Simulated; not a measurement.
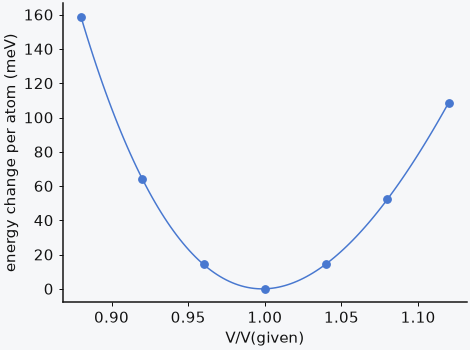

The picture above shows the energy change per atom against V/V(given).

Calculation: plane-wave DFT, scalar-relativistic PAW made under PBE with cores redone for the functional, no dispersion; the given relaxed cell is scaled uniformly, energy at zero smearing counts from the unscaled cell, pressure at the given Fermi-Dirac smearing is positive in compression. Level: RPBE, no spin polarisation.

> For which of these solids was it computed?
A. Re, P6_3/mmc (No. 194), 15.1 Å³/atom
B. Mn, P6_3/mmc (No. 194), 10.9 Å³/atom
C. Yb, Fm-3m (No. 225), 38.9 Å³/atom

B, Mn: energy change per atom from 0 meV to 159 meV, V0 10.92 Å³/atom, B0 264 GPa. The others give: Re, energy change per atom from 0 meV to 300 meV, V0 15.11 Å³/atom, B0 352 GPa; Yb, energy change per atom from 0.00 meV to 31.41 meV, V0 38.74 Å³/atom, B0 16 GPa.

For Mn, limits of the calculation: held non-magnetic: a magnetic state may lie lower.

Time and hardware: 21 timed runs behind this (RPBE equation of state) took 1.4 to 7.5 s of wall time each (median 2.4 s), on 2 to 4 threads (processor not recorded). The program was a development build.
